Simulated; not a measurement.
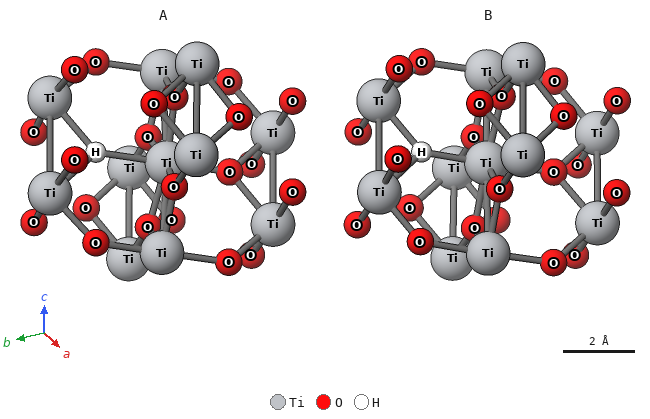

Two geometries of a defect cell of composition Ti24O47H (cell charge +1), drawn at one scale. One is the start of a relaxation, the other its converged end. A ball-and-stick model of the atoms within 4.2 Å of the atom that moves most (axes of the cell of the calculation (origin shifted)), seen from a free direction.

Computed with DFT, PBEsol, PAW, plane waves. Set-up: plane-wave cutoff 420 eV; k-point mesh 1 × 1 × 1; mesh shifted by (0.25, 0.25, 0.25); no spin polarisation; atoms relaxed in a fixed cell; force threshold 0.03 eV/Å; at most 80 steps.

Which geometry has the lower energy?

Structure A is the relaxed one. Over 7 geometry steps the energy falls by 1.247 eV per cell of the calculation. Largest force component: 2.3 eV/Å at the start, 0.03 eV/Å at the end. A Ti atom moves most: 0.16 Å roughly along [2 −3 0]. By element the largest moves are Ti 0.16 Å, O 0.08 Å, H 0.04 Å. The lattice vectors keep their values. Among the contacts that change: H–Ti 1.935 → 2.118 Å, O–Ti 2.013 → 1.864 Å, H–Ti 1.930 → 2.061 Å, Ti–Ti 2.957 → 3.086 Å. Among the angles between lasting bonds that change: Ti–H–Ti 128.7° → 131.5°. Cost: 5.6 s on 1 × NVIDIA GB200 with 8 threads of Arm Neoverse-V2, peak memory 1.8 GiB.

Limits of the set-up: the cell is charged, on a uniform background, and energies carry no finite-size correction.
